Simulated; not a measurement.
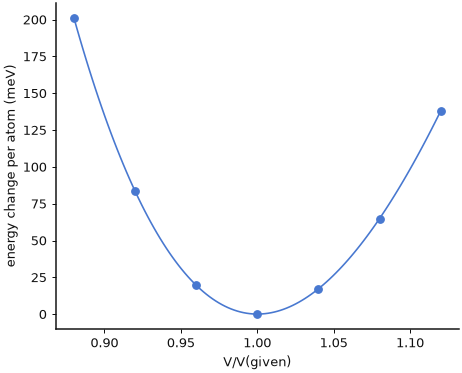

The plot gives the computed energy change per atom against V/V(given).

Calculation: plane-wave DFT, scalar-relativistic PAW made under PBE with cores redone for the functional, no dispersion; the given relaxed cell is scaled uniformly, energy at zero smearing counts from the unscaled cell, pressure at the given Fermi-Dirac smearing is positive in compression. Level: r2SCAN, no spin polarisation.

**For which of these solids was it computed?**
A. Yb, Im-3m (No. 229), 33.9 Å³/atom
B. B, Fm-3m (No. 225), 5.8 Å³/atom
C. Ta, P6_3/mmc (No. 194), 18.5 Å³/atom

C, Ta: energy change per atom from 0 meV to 201 meV, V0 18.49 Å³/atom, B0 198 GPa. The others give: B, energy change per atom from 0.00 meV to 90.10 meV, V0 5.822 Å³/atom, B0 280 GPa; Yb, energy change per atom from 0.00 meV to 35.03 meV, V0 33.59 Å³/atom, B0 22.1 GPa.

Cost: 21 timed runs behind this (r2SCAN equation of state) took 3.9 to 17 s of wall time each (median 10 s), on one thread of Intel Xeon Platinum 8259CL (Skylake/Cascade Lake). The hosts were shared, so the times are rough. The program was a development build.
